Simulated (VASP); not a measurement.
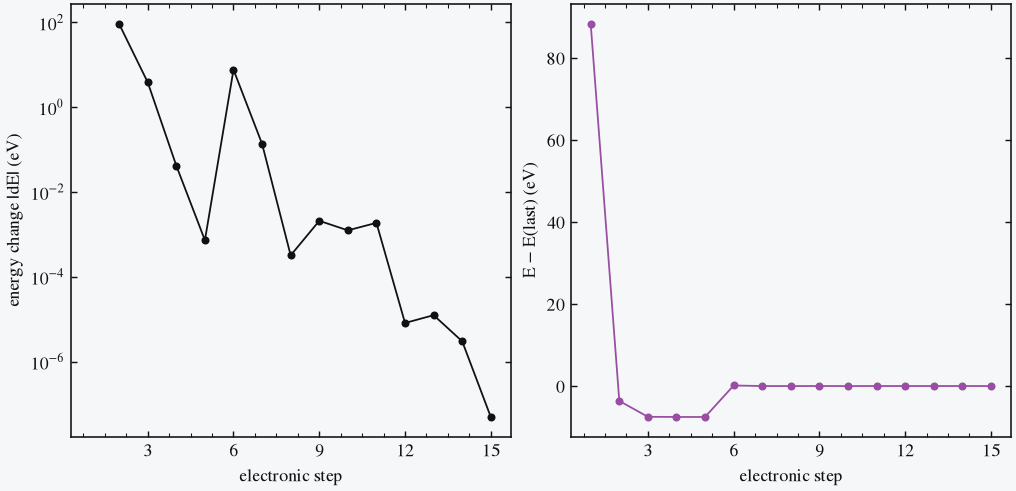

The plot shows the electronic steps of a calculation: energy change |dE|, free energy less its last value.

BaO (2 atoms in the cell), run with VASP.

INCAR
```
ENCUT = 520.000000
SIGMA = 0.010000
EDIFF = 1.00e-07
ALGO = Normal
METAGGA = R2SCAN
PREC = Accurate
IBRION = -1
ISIF = 2
ISMEAR = 0
NBANDS = 15
NELM = 120
NSW = 0
LASPH = .TRUE.
LCHARG = .FALSE.
LWAVE = .FALSE.
LREAL = .FALSE.
```

KPOINTS
```
KPOINTS created by Atomic Simulation Environment
0
Monkhorst-Pack
8 8 8
0 0 0
```

POSCAR
```
Ba O
 1.0000000000000000
     0.0000000000000000    2.7165038279000000    2.7165038279000000
     2.7165038279000000    0.0000000000000000    2.7165038279000000
     2.7165038279000000    2.7165038279000000    0.0000000000000000
 Ba  O
   1   1
Cartesian
  0.0000000000000000  0.0000000000000000  0.0000000000000000
  2.7165038279000000  2.7165038279000000  2.7165038279000000
```

### Did the calculation converge?

The run converged; it took 15 steps. The energy change falls unevenly and jumps up by a factor of two or more twice on the way down, most sharply at step 6 (by about 4 orders of magnitude). The jump at step 6 comes where the charge density, held fixed for the first 5 steps, starts to be updated.

### Read the energy change at the first and at the last step drawn.

It starts near 90 and ends near 5 × 10⁻⁸ eV.

Run time: the VASP run behind this (2 atoms in its input) needed 1.8 min on one MPI rank of Intel Xeon Platinum 8488C. Command: `mpirun -np 1 vasp_std`. The host was shared with other jobs.
